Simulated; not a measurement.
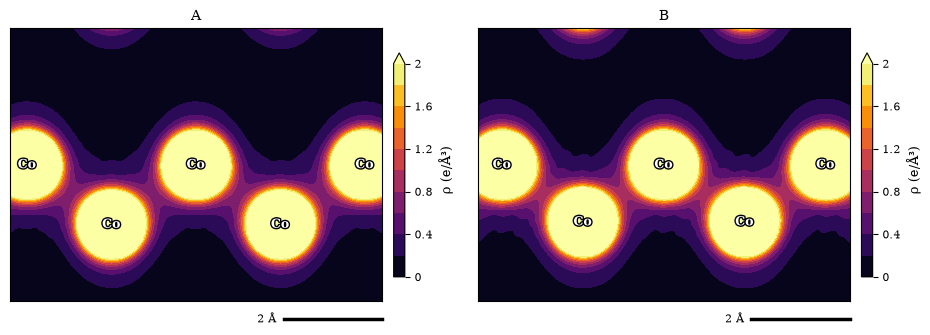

Co. The valence electron density of two cells that differ in size, on the (101̄) plane of each (indices in the axes of the calculation cell), at one length scale and on one colour scale: A has 14.3 Å³ an atom and B 12.6.

Theory: DFT, PBEsol, plane waves (420 eV) with PAW, scalar-relativistic.

Core electrons are frozen (PAW), and the valence fields are smoothed inside the atomic spheres.

The larger cell:

```
Co
1.0
     0.00000    2.42518    2.42518
     2.42518    0.00000    2.42518
     2.42518    2.42518    0.00000
Co
2
Direct
  0.12500 0.12500 0.12500
  0.87500 0.87500 0.87500
```

The smaller cell: a = 3.287 Å, b = 3.287 Å, c = 3.287 Å, α = 60.00°, β = 60.00°, γ = 60.00°.

Q: What changes from the larger cell to the smaller?

A: From the larger cell to the smaller, the shortest Co–Co contact goes from 2.10 to 2.01 Å, and the density at its midpoint from 0.71 to 0.85 e/Å³; the pressure goes from −0.1 to 25 GPa; the largest moment (Co) goes from 0.3 to 0.0 μB.

Cost: of two timed runs behind this (PBEsol equation of state; inputs of 2 atoms), the shorter took 8 s of wall time and the longer 9.2 s, on 2 threads of Arm Neoverse V2. The hosts were shared with other jobs. The program was a development build.
